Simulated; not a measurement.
**What a change does: band-structure calculation on BaZrO3**

System: BaZrO3 (Pm-3m, 5 atoms in the cell).
Method of the first run: DFT, r2SCAN, plane waves, PAW, no spin polarisation.

The structure was built on a prototype by a generator; it need not be a known phase. The geometry comes from this level: r2SCAN (a point of a series of strains). Text and figures count atoms from 1; the logs count them from 0 in places.

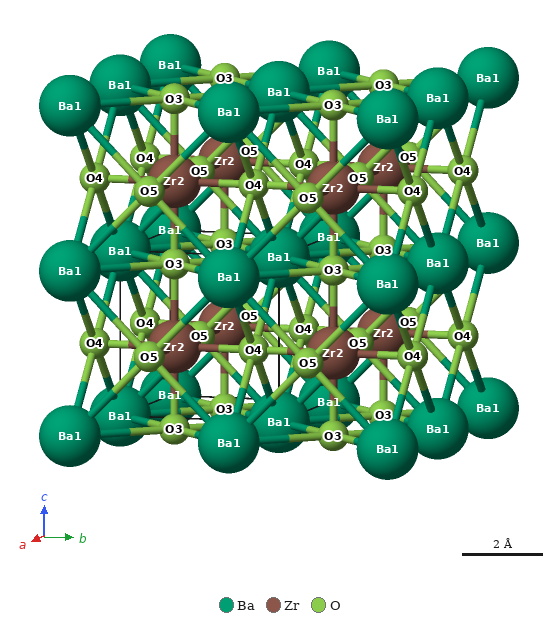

Figure 1. The structure as given in the input (ball-and-stick view of the cell of the calculation, repeated 2 × 2 × 2, seen slightly off an axis; atoms are numbered from 1 in the order of the input).

**Input file, the first run**
```yaml
crystal:
  lattice:
    - [4.2053549142, 0.0, 0.0]
    - [0.0, 4.2053549142, 0.0]
    - [0.0, 0.0, 4.2053549142]
  atoms:
    - { symbol: Ba, position: [0.0, 0.0, 0.0] }
    - { symbol: Zr, position: [0.5, 0.5, 0.5] }
    - { symbol: O, position: [0.5, 0.5, 0.0] }
    - { symbol: O, position: [0.5, 0.0, 0.5] }
    - { symbol: O, position: [0.0, 0.5, 0.5] }
kpoints:
  mp_grid: { grid: [6, 6, 6] }
  band_path:
    path: [[0.0, 0.0, 0.0], [0.0, 0.5, 0.0], [0.5, 0.5, 0.0], [0.5, 0.5, 0.5]]
    npoints: 1
hamiltonian:
  xc: r2scan
scf:
  occupations: { method: fixed }
  n_extra_bands: 5
output:
  forces: true
  stress: true
  eigenvalues: true
```

Command:
```bash
dft run input.yaml --threads 2 --pin off --max-ram 20275MiB --backend cpu --events-out ev --progress --plain --runs-dir out
```

Hardware: 2 threads of AMD EPYC (Zen 3), 144 GiB of memory available, shared host.

**Output, shortened to warnings, some set-up lines, iterations and results (the first run)**
```
Basis set: ecut = 500 eV, 1863 PW (Γ), exchange–correlation on 128×128×128 points (64 copies of the dense FFT grid, shifted against one another)
Symmetry: 48 space group operations
k-points: 20 of 216
Initial density: superposition of atomic densities (neutral atoms: chi_scale 0, normalization atom), corrected by the library's trained network
[...]
SCF iter   1: F=—  HF=-11875.316219 eV  |F-HF|=—  |Δ(HF+E_count)|=         —  Δρ=1.17e-2  dr2=1.34e-1  dr2_τ=2.26e-1  ethr=1.77e-3  ⟨swp⟩=4.5  Hψ=2144  notcnv=0  defer=43
SCF iter   2: F=—  HF=-11875.425545 eV  |F-HF|=—  |Δ(HF+E_count)|=   1.09e-1  Δρ=5.71e-3  dr2=1.01e-2  dr2_τ=5.35e-3  ethr=3.35e-4  ⟨swp⟩=2.5  Hψ=1027  notcnv=0  defer=52
SCF iter   3: F=—  HF=-11875.424163 eV  |F-HF|=—  |Δ(HF+E_count)|=   1.38e-3  Δρ=2.37e-3  dr2=2.66e-3  dr2_τ=2.74e-4  ethr=2.53e-5  ⟨swp⟩=2.2  Hψ=925  notcnv=0  defer=56
SCF iter   4: F=—  HF=-11875.423680 eV  |F-HF|=—  |Δ(HF+E_count)|=   4.83e-4  Δρ=3.96e-4  dr2=6.16e-5  dr2_τ=1.25e-5  ethr=6.65e-6  ⟨swp⟩=2.4  Hψ=799  notcnv=0  defer=56
SCF iter   5: F=—  HF=-11875.423704 eV  |F-HF|=—  |Δ(HF+E_count)|=   2.37e-5  Δρ=8.35e-5  dr2=5.02e-6  dr2_τ=3.20e-7  ethr=1.54e-7  ⟨swp⟩=2.1  Hψ=792  notcnv=0  defer=53
SCF iter   6: F=—  HF=-11875.423705 eV  |F-HF|=—  |Δ(HF+E_count)|=   5.94e-7  Δρ=1.56e-5  dr2=1.79e-7  dr2_τ=2.09e-8  ethr=1.25e-8  ⟨swp⟩=2.0  Hψ=834  notcnv=0  defer=53
SCF iter   7: F=-11875.423704 eV  HF=-11875.423705 eV  |F-HF|=2.80e-9  |Δ(HF+E_count)|=   1.11e-8  Δρ=2.74e-6  dr2=6.24e-9  dr2_τ=4.13e-10  ethr=2.50e-10  ⟨swp⟩=10.8  Hψ=2863 …
SCF 1 converged in 7 iterations: F = -11875.423704 eV  dr2 = 6.24e-9
NSCF: frozen V_eff on 4 k-points
SCF converged after 7 iterations
Free energy (F): -11875.423704 eV
Harris-Foulkes:  -11875.423705 eV  (|F-HF|=2.80e-9)
Internal energy: -11875.423704 eV  (E = F + TS)
E sigma→0 (E₀):  -11875.423704 eV
Fermi energy:    9.391739 eV
--- Per-component energies (eV) ---
  E_band       = -125.965012
  E_kinetic    = 1035.240576
  E_local      = -1951.600159  (includes V_loc(G=0)·N_el)
  E_nonlocal   = 272.169366
  E_hartree    = 692.478017
  E_xc         = -538.160650
  E_vxc        = -682.769222  (∫ρ·V_xc dr)
  E_paw        = -8700.564110  (= ΣΔE_a)
  E_vpaw       = -224.270456  (= ΣTr[D̂ρ^β])
  E_aug_tail   = 0.003018  (compensation charges beyond the density's cutoff)
  E_vtau       = 40.303432  (kinetic-family band-sum trace: ∫τ·v_τ [+ j·A + Jᵃ·Aᵃ] dr)
  E_ewald      = -2684.799614
  E_core_change = -0.190148  (= ΣΔE_core)
  E_smearing   = -0.000000  (= −TS)
  E_closure    = -0.000000  (closes the sum)
  Σ components = -11875.423704   (vs F -11875.423704, Δ=0.00e0)
--- Forces (eV/Å), atoms counted from 1 ---
  atom   1  Ba    -0.00000000     0.00000000    -0.00000000
  atom   2  Zr     0.00000000    -0.00000000    -0.00000000
  atom   3  O     -0.00000000    -0.00000000     0.00000000
  atom   4  O     -0.00000000    -0.00000000    -0.00000000
  atom   5  O      0.00000000     0.00000000     0.00000000
  max |Σ_I F_I| component: 5.96e-29 eV/Å
--- Stress (GPa, compression-positive) ---
       -0.035673       0.000000       0.000000
        0.000000      -0.035673       0.000000
        0.000000       0.000000      -0.035673
  P = ⅓ Tr σ = -0.0357 GPa (-0.357 kbar)
```

The input of the second run differs as follows (lines with − go, lines with + come):
```diff
-  xc: r2scan
+  xc: pbe
-  occupations: { method: fixed }
+  occupations: { method: fermi_dirac, width: 0.02 }
```

How does the second run compare with the first run?

The total energies belong to different methods, so their difference says nothing on which is more stable or more accurate. The gap on the mesh goes from 3.73 to 3.22 eV. The pressure goes from −0.04 to 2.41 GPa. The functional changes from r2SCAN to PBE. The SCF takes 6 iterations against 7. The default cutoff goes from 500 to 420 eV with the change. The plane waves at Γ go from 1863 to 1419.

**Output, shortened to warnings, some set-up lines, iterations and results (the second run)**
```
Basis set: ecut = 420 eV, 1419 PW (Γ), exchange–correlation on 60×60×60 points (8 copies of the dense FFT grid, shifted against one another)
Symmetry: 48 space group operations
k-points: 20 of 216
Initial density: superposition of atomic densities (neutral atoms: chi_scale 0, normalization atom), corrected by the library's trained network
[...]
SCF iter   1: F=—  HF=-11844.685498 eV  |F-HF|=—  |Δ(HF+E_count)|=         —  Δρ=8.01e-4  dr2=2.08e-4  ethr=1.77e-3  ⟨swp⟩=8.0  Hψ=2731  notcnv=0
SCF iter   2: F=—  HF=-11844.685556 eV  |F-HF|=—  |Δ(HF+E_count)|=   5.79e-5  Δρ=4.37e-4  dr2=6.64e-5  ethr=5.21e-7  ⟨swp⟩=2.8  Hψ=1147  notcnv=0  defer=7
SCF iter   3: F=—  HF=-11844.685620 eV  |F-HF|=—  |Δ(HF+E_count)|=   6.43e-5  Δρ=3.37e-4  dr2=6.21e-5  ethr=1.66e-7  ⟨swp⟩=2.0  Hψ=785  notcnv=0  defer=9
SCF iter   4: F=—  HF=-11844.685608 eV  |F-HF|=—  |Δ(HF+E_count)|=   1.19e-5  Δρ=9.17e-5  dr2=1.95e-6  ethr=1.55e-7  ⟨swp⟩=2.0  Hψ=707  notcnv=0  defer=9
SCF iter   5: F=-11844.685615 eV  HF=-11844.685615 eV  |F-HF|=3.09e-8  |Δ(HF+E_count)|=   6.28e-6  Δρ=8.02e-6  dr2=2.80e-8  ethr=4.88e-9  ⟨swp⟩=2.1  Hψ=814  notcnv=0  defer=9
SCF iter   6: F=-11844.685615 eV  HF=-11844.685615 eV  |F-HF|=1.13e-9  |Δ(HF+E_count)|=   3.87e-8  Δρ=1.61e-6  dr2=1.61e-9  ethr=7.00e-11  ⟨swp⟩=6.9  Hψ=2201  notcnv=0
SCF 1 converged in 6 iterations: F = -11844.685615 eV  dr2 = 1.61e-9
NSCF: frozen V_eff on 4 k-points
SCF converged after 6 iterations
Free energy (F): -11844.685615 eV
Harris-Foulkes:  -11844.685615 eV  (|F-HF|=1.13e-9)
Internal energy: -11844.685615 eV  (E = F + TS)
E sigma→0 (E₀):  -11844.685615 eV
Fermi energy:    11.316780 eV
--- Per-component energies (eV) ---
  E_band       = -96.642424
  E_kinetic    = 1032.752252
  E_local      = -1951.500411  (includes V_loc(G=0)·N_el)
  E_nonlocal   = 275.896935
  E_hartree    = 691.224439
  E_xc         = -555.971318
  E_vxc        = -615.331716  (∫ρ·V_xc dr)
  E_paw        = -8652.295274  (= ΣΔE_a)
  E_vpaw       = -220.915417  (= ΣTr[D̂ρ^β])
  E_aug_tail   = 0.007376  (compensation charges beyond the density's cutoff)
  E_ewald      = -2684.799614
  E_smearing   = -0.000000  (= −TS)
  E_closure    = -0.000000  (closes the sum)
  Σ components = -11844.685615   (vs F -11844.685615, Δ=0.00e0)
--- Forces (eV/Å), atoms counted from 1 ---
  atom   1  Ba    -0.00000000     0.00000000     0.00000000
  atom   2  Zr     0.00000000    -0.00000000     0.00000000
  atom   3  O     -0.00000000    -0.00000000     0.00000000
  atom   4  O      0.00000000    -0.00000000     0.00000000
  atom   5  O      0.00000000     0.00000000    -0.00000000
  max |Σ_I F_I| component: 1.45e-28 eV/Å
--- Stress (GPa, compression-positive) ---
        2.409309      -0.000000       0.000000
        0.000000       2.409309       0.000000
        0.000000       0.000000       2.409309
  P = ⅓ Tr σ = 2.4093 GPa (24.093 kbar)
```

**The two runs side by side**

| quantity | the first run | the second run |
| --- | --- | --- |
| outcome | converged | converged |
| free energy per atom (eV) | −2375.0847 | −2368.9371 |
| gap on the mesh (eV) | 3.73 | 3.22 |
| pressure (GPa) | −0.04 | 2.41 |
| largest force (eV/Å) | 0.000 | 0.000 |
| SCF iterations | 7 | 6 |
| irreducible k-points | 20 | 20 |
| plane waves at Γ | 1863 | 1419 |
| wall time (shared host) | 2.4 s | 1.1 s |
